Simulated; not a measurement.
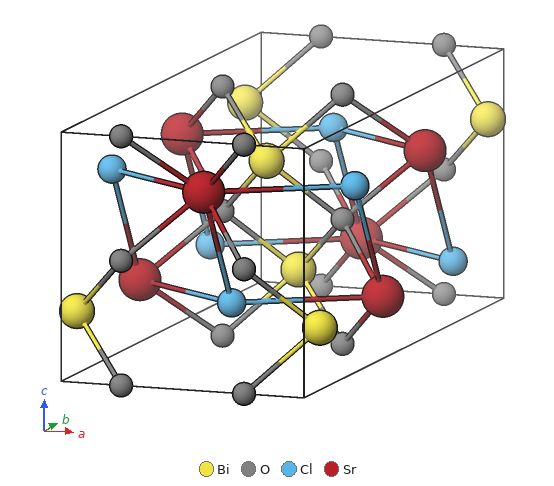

The figure gives a ball-and-stick picture of the atoms, viewed slightly off an axis. The conventional unit cell is outlined; an atom on or near a face, edge or corner is repeated at each equivalent position. Cell: a = 5.66 Å, b = 12.58 Å, c = 5.54 Å, α = 90.00°, β = 90.00°, γ = 90.00°.

Note that this is a generated cell, made by putting these elements into a known structure type (the compound may or may not exist in this form), and that it hasn't been relaxed. The program was used for an electronic-structure calculation on it.

Characterise what is shown.

The structure is one of SrBiClO2. The symmetry is that of Cmcm (No. 63), on a base-centred orthorhombic lattice. One cell contains 4 Sr, 4 Bi, 4 Cl, 8 O, 20 atoms in all. The neighbours of Bi are four O at about 2.2 Å. The neighbours of O are two Bi and two Sr in a distorted tetrahedral arrangement (about 2.2 Å to Bi, 2.4 Å to Sr). About every Cl there are four Sr in a tetrahedral arrangement at about 3.3 to 3.4 Å. Each Sr atom is coordinated by four O and four Cl (about 2.4 Å to O, 3.3 to 3.4 Å to Cl). With all bonds counted the structure is a three-dimensional framework. Leaving out the bonds to Sr, what remains is BiO2 chains along [001].

Calculation details: DFT, PAW plane waves, r2SCAN; a cutoff energy of 500 eV, k-points about 0.24 Å⁻¹ apart, Fermi-Dirac smearing of 0.1 eV, no spin polarisation.

What is the band gap, if any?

An insulator at this level, with a gap of 3.93 eV on the k-mesh.

List the Bader charges.

Sr +1.62 e; Bi +1.81 e; Cl -0.84 e; O -1.29 e.

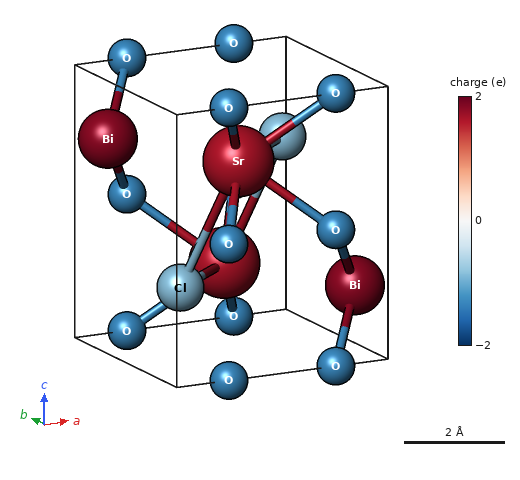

The atoms coloured by those charges. The run's cell of 10 atoms is drawn, so axes and origin can differ from the first picture.

Is the structure relaxed at this level of theory?

No. The largest force is 1.18 eV/Å, on O. The pressure is 2.1 GPa, so the cell would expand. The stress isn't hydrostatic: its largest component is 3.5 GPa in size.

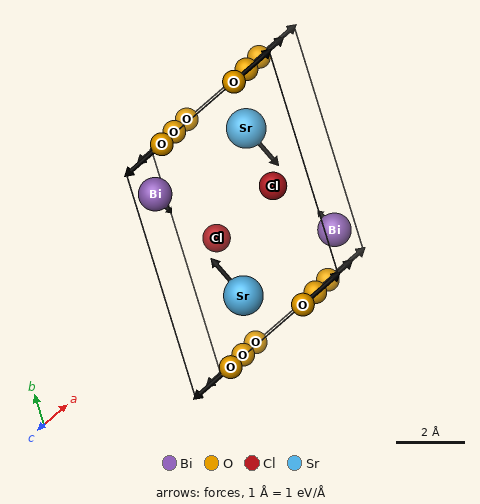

The forces as arrows. The run's cell of 10 atoms is drawn, so axes and origin can differ from the first picture.

The run behind this (10 atoms in its input) needed 1.7 min on one thread (processor not recorded). The program was a development build.
